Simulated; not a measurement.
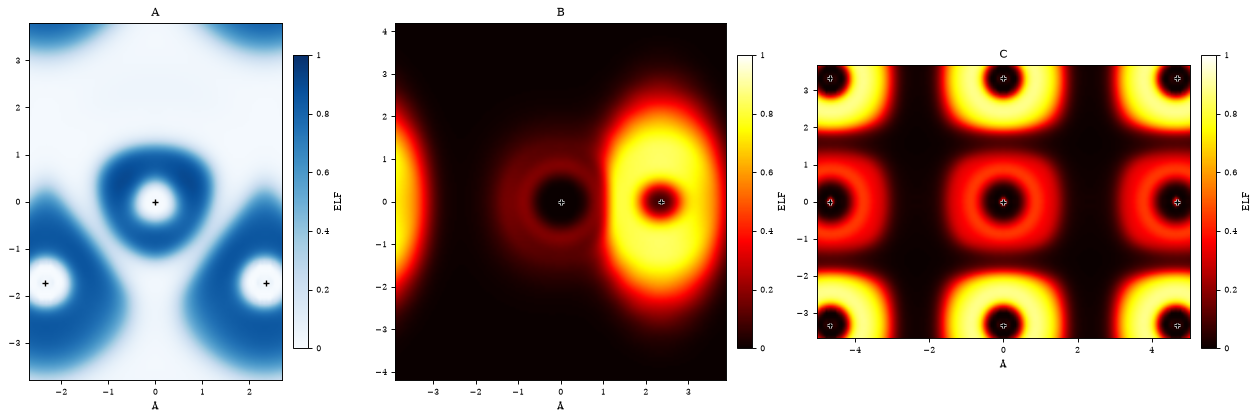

The ELF of 3 systems, each on a plane through atoms (crosses mark nuclei in the plane).

These are results of an electronic-structure code, DFT, HSE06, plane waves, PAW, not measurements.

System 1: LaP, the (100) plane of the conventional cell. Space group I-4m2; started from the zincblende prototype, which need not be the ambient phase; changed on purpose from its base cell (uniaxial z strain +4.0%); computed pressure about −2 GPa in this cell.

System 2: ZnSe (slab), the (110) plane of the calculation cell, a cut from vacuum to vacuum. Started from the honeycomb monolayer prototype, which need not be the ambient phase; changed on purpose from its base cell (uniaxial x strain +1.0%).

```
Zn Se
1.0
     4.09482    0.00000    0.00000
    -2.04741    3.51111    0.00000
     0.00000    0.00000   24.60000
Zn Se
1 1
Direct
  0.33268 0.66536 0.33329
  0.66732 0.33464 0.33338
```

System 3: TlBr, the (010) plane of the conventional cell. Space group Immm; started from the rocksalt prototype, which need not be the ambient phase; changed on purpose from its base cell (shear xy strain +1.5%).

```cif
data_structure
_symmetry_space_group_name_H-M 'P 1'
_symmetry_Int_Tables_number 1
_cell_length_a 4.6891
_cell_length_b 4.7599
_cell_length_c 6.6814
_cell_angle_alpha 90.000
_cell_angle_beta 90.000
_cell_angle_gamma 90.000
_cell_volume 149.13
loop_
_atom_site_label
_atom_site_type_symbol
_atom_site_fract_x
_atom_site_fract_y
_atom_site_fract_z
_atom_site_occupancy
Tl1 Tl 0.00000 0.00000 0.00000 1
Tl2 Tl 0.50000 0.50000 0.50000 1
Br1 Br 0.50000 0.50000 0.00000 1
Br2 Br 0.00000 0.00000 0.50000 1
```

Q: Which map belongs to which system?

A: Panel A is system 1, LaP: the plane holds La and P. La–P (2.91 Å): the ELF peaks at about 0.85 in the valence shell of P, 0.9 Å from its nucleus, and drops to about 0.25 between the two atoms. Panel B is system 2, ZnSe: the plane holds Zn and Se. Zn–Se (2.35 Å): the ELF is about 0.60 at the midpoint. Panel C is system 3, TlBr: the plane holds Tl and Br. Tl–Br (3.34 Å): the ELF is about 0.10 at the midpoint; no localised pair shows between them.

Timing: 3 timed runs behind this (HSE06 single point; inputs of 2 atoms) took 19 s to 2.8 min of wall time each, on 4 threads of Arm Neoverse V1 or Arm Neoverse V2. Launch command of the longest: `dft run input.yaml --threads 4 --pin off --max-ram 5529MiB --backend cpu --events-out ev --progress --plain --runs-dir out`. The hosts were shared with other jobs. The program was a development build.
